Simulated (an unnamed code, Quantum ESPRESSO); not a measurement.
# Thickness dependence of honeycomb AlN, part 2 of 7

Wanted: polarisability and band edges of honeycomb AlN, layer by layer.

Quantum ESPRESSO 7.5; plane-wave DFT, PBE, PseudoDojo norm-conserving pseudopotentials; geometry by the unnamed code with PAW datasets.

So far. Step 2 (Geometry from the unnamed code, 1 layer): Little changed from the start: no atom moved by 0.005 Å and no cell edge by 0.1 %.

### 3. Self-consistent run, 1 layer: no field

The zero-field run is the reference. tefield and dipfield are on already, so that all runs share k-points and boundary.

Level of this step: plane-wave DFT, PBE, PseudoDojo norm-conserving pseudopotentials (Quantum ESPRESSO 7.5).

File n1.f0.in:

```
&control
  prefix = 'n1.f0'
  outdir = './out'
  pseudo_dir = './pseudo'
  calculation = 'scf'
  tprnfor = .true.
  tefield = .true.
  dipfield = .true.
/
&system
  ibrav = 0
  nat = 2
  ntyp = 2
  ecutwfc = 72
  ecutrho = 288
  occupations = 'smearing'
  smearing = 'fd'
  degauss = 0.004
  edir = 3
  emaxpos = 0.97
  eopreg = 0.04
  eamp = 0.0
  nbnd = 8
/
&electrons
  conv_thr = 1e-09
  mixing_beta = 0.4
  electron_maxstep = 120
  mixing_mode = 'plain'
/
ATOMIC_SPECIES
  N   14.0070  N.dojo-sr-pbe-0.4.1-standard.upf
  Al  26.9815  Al.dojo-sr-pbe-0.4.1-standard.upf
CELL_PARAMETERS angstrom
  3.12706300654304 0.00000000000000 -0.00000000000000
  -1.56353150327152 2.70811600290082 0.00000000000000
  -0.00000000000000 0.00000000000000 17.00000000000000
ATOMIC_POSITIONS crystal
  N   0.666666666667 0.333333333333 0.499999709330
  Al  0.333333333333 0.666666666667 0.500000290670
K_POINTS automatic
  12 12 1 0 0 0
```

Command:

```
$ OMP_NUM_THREADS=1 mpirun -n 4 pw.x -nk 4 -in n1.f0.in > n1.f0.out
```

The log of the run:

```text
Program PWSCF v.7.5 starts
[citation notice left out]

     Parallel version (MPI & OpenMP), running on       4 processor cores
     Number of MPI processes:                 4
     Threads/MPI process:                     1

     MPI processes distributed on     1 nodes
[...]
Current dimensions of program PWSCF are:
     Max number of different atomic species (ntypx) = 10
     Max number of k-points (npk) =  40000
     Max angular momentum in pseudopotentials (lmaxx) =  4
     Presently no symmetry can be used with electric field

     K-points division:     npool     =       4
     Subspace diagonalization in iterative solution of the eigenvalue problem:
     a serial algorithm will be used

     G-vector sticks info
     --------------------
     sticks:   dense  smooth     PW     G-vecs:    dense   smooth      PW
     Sum         685     685    211                80045    80045   14227

     Using Slab Decomposition

     bravais-lattice index     =            0
     lattice parameter (alat)  =       5.9093  a.u.
     unit-cell volume          =     971.5148 (a.u.)^3
     number of atoms/cell      =            2
     number of atomic types    =            2
     number of electrons       =         8.00
     number of Kohn-Sham states=            8
     kinetic-energy cutoff     =      72.0000  Ry
     charge density cutoff     =     288.0000  Ry
     scf convergence threshold =      1.0E-09
     mixing beta               =       0.4000
     number of iterations used =            8  plain     mixing
     Exchange-correlation= PBE
                           (   1   4   3   4   0   0   0)

     celldm(1)=   5.909293  celldm(2)=   0.000000  celldm(3)=   0.000000
     celldm(4)=   0.000000  celldm(5)=   0.000000  celldm(6)=   0.000000

     crystal axes: (cart. coord. in units of alat)
               a(1) = (   1.000000   0.000000  -0.000000 )
               a(2) = (  -0.500000   0.866025   0.000000 )
               a(3) = (  -0.000000   0.000000   5.436411 )

     reciprocal axes: (cart. coord. in units 2 pi/alat)
               b(1) = (  1.000000  0.577350  0.000000 )
               b(2) = ( -0.000000  1.154701 -0.000000 )
               b(3) = (  0.000000  0.000000  0.183945 )

     PseudoPot. # 1 for N  read from file:
     ./pseudo/N.dojo-sr-pbe-0.4.1-standard.upf
     Pseudo is Norm-conserving + core correction, Zval =  5.0
     Generated using ONCVPSP code by D. R. Hamann
     Using radial grid of 1058 points,  4 beta functions with:
                l(1) =   0
                l(2) =   0
                l(3) =   1
                l(4) =   1

     PseudoPot. # 2 for Al read from file:
     ./pseudo/Al.dojo-sr-pbe-0.4.1-standard.upf
     Pseudo is Norm-conserving + core correction, Zval =  3.0
     Generated using ONCVPSP code by D. R. Hamann
     Using radial grid of 1876 points,  6 beta functions with:
                l(1) =   0
                l(2) =   0
                l(3) =   1
                l(4) =   1
                l(5) =   2
                l(6) =   2

     atomic species   valence    mass     pseudopotential
     N                 5.00    14.00700     N ( 1.00)
     Al                3.00    26.98150     Al( 1.00)

     No symmetry found

   Cartesian axes

     site n.     atom                  positions (alat units)
         1        N      tau(   1) = (   0.5000000   0.2886751   2.7182040  )
         2        Al     tau(   2) = (  -0.0000000   0.5773503   2.7182071  )

     number of k points=    74  Fermi-Dirac smearing, width (Ry)=  0.0040
                       cart. coord. in units 2pi/alat
        k(    1) = (   0.0000000   0.0000000   0.0000000), wk =   0.0138889
        k(    2) = (   0.0000000   0.0962250   0.0000000), wk =   0.0277778
        k(    3) = (   0.0000000   0.1924501   0.0000000), wk =   0.0277778
        k(    4) = (   0.0000000   0.2886751   0.0000000), wk =   0.0277778
        k(    5) = (   0.0000000   0.3849002   0.0000000), wk =   0.0277778
        k(    6) = (   0.0000000   0.4811252   0.0000000), wk =   0.0277778
        k(    7) = (   0.0000000  -0.5773503   0.0000000), wk =   0.0138889
        k(    8) = (   0.0833333   0.0481125   0.0000000), wk =   0.0277778
        k(    9) = (   0.0833333   0.1443376   0.0000000), wk =   0.0277778
        k(   10) = (   0.0833333   0.2405626   0.0000000), wk =   0.0277778
[...]
k(   74) = (  -0.5000000  -0.8660254   0.0000000), wk =   0.0138889

     Dense  grid:    80045 G-vectors     FFT dimensions: (  32,  32, 180)

     Initial potential from superposition of free atoms

     starting charge       7.9975, renormalised to       8.0000

     negative rho (up, down):  5.048E-05 0.000E+00

     Adding external electric field

     Computed dipole along edir(3) :
        Dipole                0.0000 Ry au,          0.0000 Debye
        Dipole field          0.0000 Ry au,

        Potential amp.       -0.0000 Ry
        Total length         30.8403 bohr

     Starting wfcs are    8 randomized atomic wfcs

     Self-consistent Calculation

     iteration #  1     ecut=    72.00 Ry     beta= 0.40
     Davidson diagonalization with overlap
     ethr =  1.00E-02,  avg # of iterations =  6.8

     negative rho (up, down):  2.451E-05 0.000E+00

     Adding external electric field

     Computed dipole along edir(3) :
        Dipole               -0.0000 Ry au,         -0.0000 Debye
        Dipole field         -0.0000 Ry au,

        Potential amp.        0.0000 Ry
        Total length         30.8403 bohr

     total energy              =     -25.28461855 Ry
     estimated scf accuracy    <       0.98264197 Ry

     iteration #  2     ecut=    72.00 Ry     beta= 0.40
[...]
negative rho (up, down):  1.342E-05 0.000E+00

[...]
Dipole                0.0000 Ry au,          0.0001 Debye
[...]
total energy              =     -25.50764192 Ry
     estimated scf accuracy    <       0.05220965 Ry

     iteration #  3     ecut=    72.00 Ry     beta= 0.40
[...]
negative rho (up, down):  5.672E-06 0.000E+00

[...]
Dipole               -0.0001 Ry au,         -0.0002 Debye
[...]
total energy              =     -25.51052152 Ry
     estimated scf accuracy    <       0.01155701 Ry

     iteration #  4     ecut=    72.00 Ry     beta= 0.40
[...]
Dipole               -0.0000 Ry au,         -0.0000 Debye
[...]
total energy              =     -25.51211267 Ry
     estimated scf accuracy    <       0.00389836 Ry

     iteration #  5     ecut=    72.00 Ry     beta= 0.40
[...]
Dipole                0.0000 Ry au,          0.0000 Debye
[...]
total energy              =     -25.51176028 Ry
     estimated scf accuracy    <       0.00089647 Ry

     iteration #  6     ecut=    72.00 Ry     beta= 0.40
[...]
Dipole                0.0000 Ry au,          0.0001 Debye
[...]
total energy              =     -25.51200244 Ry
     estimated scf accuracy    <       0.00011513 Ry

     iteration #  7     ecut=    72.00 Ry     beta= 0.40
[...]
c_bands:  1 eigenvalues not converged
[...]
Dipole                0.0000 Ry au,          0.0000 Debye
[...]
total energy              =     -25.51202190 Ry
     estimated scf accuracy    <       0.00000386 Ry

     iteration #  8     ecut=    72.00 Ry     beta= 0.40
[...]
Dipole                0.0000 Ry au,          0.0000 Debye
[...]
total energy              =     -25.51202080 Ry
     estimated scf accuracy    <       0.00000440 Ry

     iteration #  9     ecut=    72.00 Ry     beta= 0.40
[...]
Dipole                0.0000 Ry au,          0.0000 Debye
[...]
total energy              =     -25.51202189 Ry
     estimated scf accuracy    <       0.00000009 Ry

     iteration # 10     ecut=    72.00 Ry     beta= 0.40
[...]
Dipole                0.0000 Ry au,          0.0000 Debye
[...]
total energy              =     -25.51202185 Ry
     estimated scf accuracy    <       0.00000012 Ry

     iteration # 11     ecut=    72.00 Ry     beta= 0.40
[...]
Dipole                0.0000 Ry au,          0.0000 Debye
[...]
End of self-consistent calculation

          k = 0.0000 0.0000 0.0000 (  9885 PWs)   bands (ev):

   -17.1815  -5.7771  -4.2277  -4.2277  -0.6095   1.3929   1.8274   2.9544

          k = 0.0000 0.0962 0.0000 (  9929 PWs)   bands (ev):

   -17.1073  -5.6820  -4.6109  -4.2840  -0.3489   1.5021   1.9845   3.1387

          k = 0.0000 0.1925 0.0000 (  9970 PWs)   bands (ev):

   -16.8947  -5.4926  -5.4051  -4.4320   0.2479   1.8034   2.4359   3.5228

          k = 0.0000 0.2887 0.0000 (  9998 PWs)   bands (ev):

   -16.5769  -6.5113  -4.9768  -4.6221   0.9968   2.1680   3.1463   3.8934

          k = 0.0000 0.3849 0.0000 ( 10018 PWs)   bands (ev):

   -16.2179  -7.4406  -4.8001  -4.4649   1.8003   2.2596   4.0202   4.4415

          k = 0.0000 0.4811 0.0000 ( 10034 PWs)   bands (ev):

   -15.9195  -8.1040  -4.9238  -4.0060   1.9770   2.4270   4.4971   5.3264

[...]
the Fermi energy is    -1.7873 ev

!    total energy              =     -25.51202187 Ry
     estimated scf accuracy    <          1.0E-10 Ry
     smearing contrib. (-TS)   =      -0.00000000 Ry
     internal energy E=F+TS    =     -25.51202187 Ry

     The total energy is F=E-TS. E is the sum of the following terms:
     one-electron contribution =    -116.75244638 Ry
     hartree contribution      =      60.47284393 Ry
     xc contribution           =      -8.35625961 Ry
     ewald contribution        =      39.12384020 Ry
     electric field correction =       0.00000000 Ry

     convergence has been achieved in  11 iterations

     Forces acting on atoms (cartesian axes, Ry/au):

     atom    1 type  1   force =     0.00000000    0.00000001    0.00000208
     atom    2 type  2   force =    -0.00000000   -0.00000001   -0.00000208

     Total force =     0.000003     Total SCF correction =     0.000003
     SCF correction compared to forces is large: reduce conv_thr to get better values

[...]
=------------------------------------------------------------------------------=
   JOB DONE.
=------------------------------------------------------------------------------=
```

Read from the output:

| Property | Result |
| --- | --- |
| free energy | -347.1087 eV |
| Fermi energy | -1.787 eV |
| dipole along the normal | 0 e·Å |
| valence top, on the run's zero | -3.518 eV |
| conduction bottom, on the run's zero | -0.6095 eV |
| gap by band count | 2.909 eV |

The run needed 11 iterations to bring the estimated error under 1e-09 Ry.

### 4. Potential by pp.x, 1 layer

The vacuum level is read from the electrostatic potential (plot_num = 11), averaged over planes.

File n1.f0.pot.in:

```
&inputpp
  prefix = 'n1.f0'
  outdir = './out'
  filplot = 'n1.f0.pot.dat'
  plot_num = 11
/
```

Command:

```
$ OMP_NUM_THREADS=1 mpirun -n 4 pp.x -in n1.f0.pot.in > n1.f0.pot.out
```

The log of the run:

```text
[banner, memory and clock lines left out]
Program POST-PROC v.7.5 starts

          URL

     ./out/n1.f0.save/

     IMPORTANT: XC functional enforced from input :
     Exchange-correlation= PBE
                           (   1   4   3   4   0   0   0)
     Any further DFT definition will be discarded
     Please, verify this is what you really want

     Adding external electric field

     Computed dipole along edir(3) :
        Dipole                0.0000 Ry au,          0.0000 Debye
        Dipole field          0.0000 Ry au,

        Potential amp.       -0.0000 Ry
        Total length         30.8403 bohr

     Calling punch_plot, plot_num =  11

     Adding external electric field

     Computed dipole along edir(3) :
        Dipole                0.0000 Ry au,          0.0000 Debye
        Dipole field          0.0000 Ry au,

        Potential amp.       -0.0000 Ry
        Total length         30.8403 bohr

     Writing data to file  n1.f0.pot.dat
     Message from routine chdens:
     namelist plot not found or invalid, exiting
```

Read from the output:

| Quantity | Value |
| --- | --- |
| slope of the potential above | 3.51e-5 eV/Å |
| upper vacuum line continued to the top atoms, over the valence top | 5.318 eV |
| slope of the potential below | -2.98e-5 eV/Å |
| lower vacuum line continued to the bottom atoms, over the valence top | 5.318 eV |
| vacuum level at the upper face over the valence top of the mesh | 5.319 eV |
| vacuum level at the lower face over the valence top of the mesh | 5.319 eV |

Electrostatic potential energy of an electron, with the sawtooth; zero at the highest filled level of the SCF mesh. Potential energy, planar mean against z:

```tsv
z (Å)	potential energy, planar mean (eV)
0	5.32
1	5.32
2	5.32
3	5.32
4	5.32
5	5.32
6	5.28
7	4.61
8	-5.89
9	-5.89
10	4.61
11	5.28
12	5.32
13	5.32
14	5.32
15	5.32
16	5.32
```

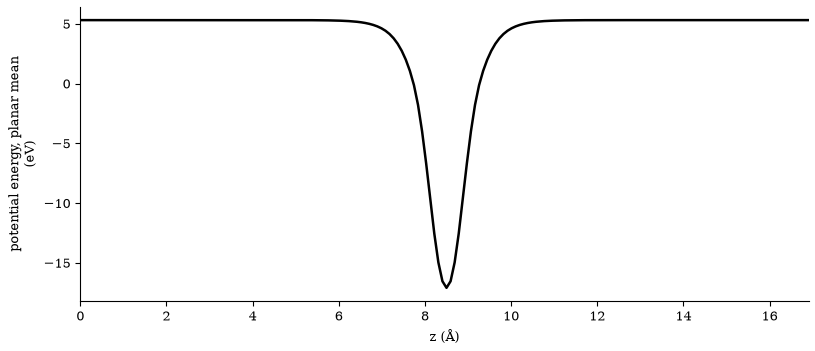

Potential energy, planar mean, plotted against z.

### 5. Self-consistent run, 1 layer: field 0.1 V/Å

eamp is the field in Hartree atomic units (1 a.u. = 51.42 V/Å). With dipfield on, it is the field in the vacuum beside an isolated sheet. The run starts from the density of the one before.

n1.f1.in, as its differences from the input of step 3:

```diff
@@ -1,3 +1,3 @@
 &control
-  prefix = 'n1.f0'
+  prefix = 'n1.f1'
   outdir = './out'
@@ -21,3 +21,3 @@
   eopreg = 0.04
-  eamp = 0.0
+  eamp = 0.00194469
   nbnd = 8
@@ -29,2 +29,3 @@
   mixing_mode = 'plain'
+  startingpot = 'file'
 /
```

Command:

```
$ cp -r out/n1.f0.save out/n1.f1.save
$ OMP_NUM_THREADS=1 mpirun -n 4 pw.x -nk 4 -in n1.f1.in > n1.f1.out
```

The log of the run:

```text
[banner, memory and clock lines left out]
Program PWSCF v.7.5 starts
[...]
number of electrons       =         8.00
     number of Kohn-Sham states=            8
     kinetic-energy cutoff     =      72.0000  Ry
     charge density cutoff     =     288.0000  Ry
[...]
number of k points=    74  Fermi-Dirac smearing, width (Ry)=  0.0040
[...]
Dense  grid:    80045 G-vectors     FFT dimensions: (  32,  32, 180)
     The initial density is read from file :
[...]
Starting wfcs are    8 randomized atomic wfcs
[...]
estimated scf accuracy    <       0.00038431 Ry
[...]
estimated scf accuracy    <       0.00004865 Ry
[...]
estimated scf accuracy    <       0.00000051 Ry
[...]
estimated scf accuracy    <       0.00000024 Ry
[...]
estimated scf accuracy    <       0.00000003 Ry
[...]
estimated scf accuracy    <          4.6E-09 Ry
[...]
Computed dipole along edir(3) :
        Dipole                0.0241 Ry au,          0.0613 Debye
        Dipole field          0.0003 Ry au,
        E field amplitude [Ha a.u.]:  1.9447E-03
        Potential amp.        0.1007 Ry
        Total length         30.8403 bohr
[...]
the Fermi energy is    -1.8219 ev
!    total energy              =     -25.51206875 Ry
     estimated scf accuracy    <          1.2E-10 Ry
     smearing contrib. (-TS)   =      -0.00000000 Ry
     internal energy E=F+TS    =     -25.51206875 Ry
[...]
one-electron contribution =    -116.75210096 Ry
     hartree contribution      =      60.47251280 Ry
     xc contribution           =      -8.35623449 Ry
     ewald contribution        =      39.12384020 Ry
     electric field correction =      -0.00008629 Ry
     convergence has been achieved in   7 iterations
[...]
Total force =     0.001927     Total SCF correction =     0.000019
[...]
```

Read from the output:

```
free energy                          : -347.1094 eV
Fermi energy                         : -1.822 eV
dipole along the normal              : 0.01276 e·Å
valence top, on the run's zero       : -3.504 eV
conduction bottom, on the run's zero : -0.6001 eV
gap by band count                    : 2.904 eV
```

### 6. Potential by pp.x, 1 layer

File n1.f1.pot.in:

```
&inputpp
  prefix = 'n1.f1'
  outdir = './out'
  filplot = 'n1.f1.pot.dat'
  plot_num = 11
/
```

Command:

```
$ OMP_NUM_THREADS=1 mpirun -n 4 pp.x -in n1.f1.pot.in > n1.f1.pot.out
```

This step gave:

* slope of the potential above: 0.1000 eV/Å
* upper vacuum line continued to the top atoms, over the valence top: 5.183 eV
* slope of the potential below: 0.09996 eV/Å
* lower vacuum line continued to the bottom atoms, over the valence top: 5.455 eV

The slope in the vacuum is 0.100 eV/Å for an applied 0.10 V/Å, as it should be.

(Part 2 of 7 ends here.)

[Logs are printed without paths, hosts, clocks, repeated set-up lines and the standing remarks that a program may print on its own settings, such as how far it seeks lower states.]

[Hosts, paths, dates, database ids (printed as entryN), source tags and the programs' standing remarks are cut or masked in the printed files.]

[Maps of the electrostatic potential energy from the unnamed code leave out the sawtooth potential of an applied field or a dipole correction, so their vacuum need not be flat; planar profiles and work functions include it.]
